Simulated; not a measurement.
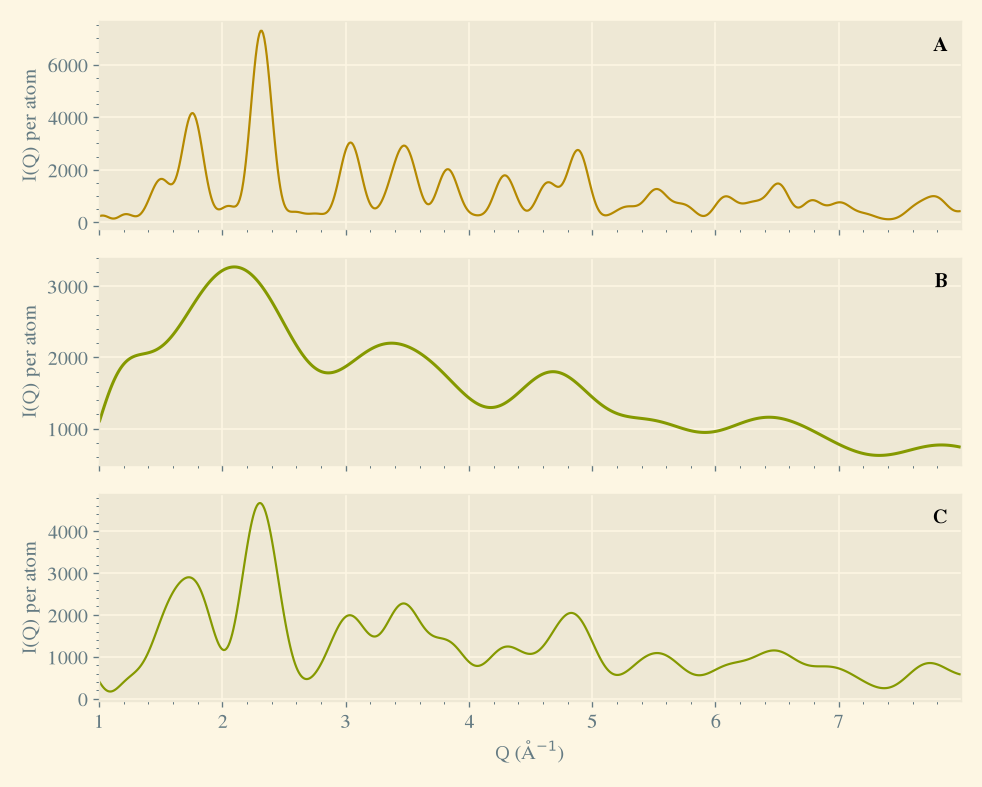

X-ray scattering of spheres cut from the crystal structure of ThSi₂ (P6/mmm, a = 4.118 Å, b = 4.118 Å, c = 4.161 Å, α = 90.00°, β = 90.00°, γ = 120.00°), calculated atom by atom with the Debye equation (B = 0.5 Å², no relaxation of the surface). Structure used: the geometry relaxed at fixed volume with DFT PBE, scalar-relativistic, plane waves, PAW.

> The spheres are 10, 20 and 36 Å across. Which curve is which?

curve A: 36 Å (1221 atoms); curve B: 10 Å (21 atoms); curve C: 20 Å (203 atoms). Peak widths go roughly as 2π/D, so the largest sphere has the sharpest peaks.

> Index the main peaks of the largest sphere.

Q ≈ 1.76 Å⁻¹: 100; Q ≈ 2.32 Å⁻¹: 101; Q ≈ 3.04 Å⁻¹: 002 + 110; Q ≈ 3.47 Å⁻¹: 111 + 102 + 200; Q ≈ 3.83 Å⁻¹: 201; Q ≈ 4.29 Å⁻¹: 112.

Time and hardware: the PBE fixed-volume relaxation behind this (3 atoms in its input) needed 0.95 s on 8 threads of Arm Neoverse V2. The host was shared with other jobs. The program was a development build.
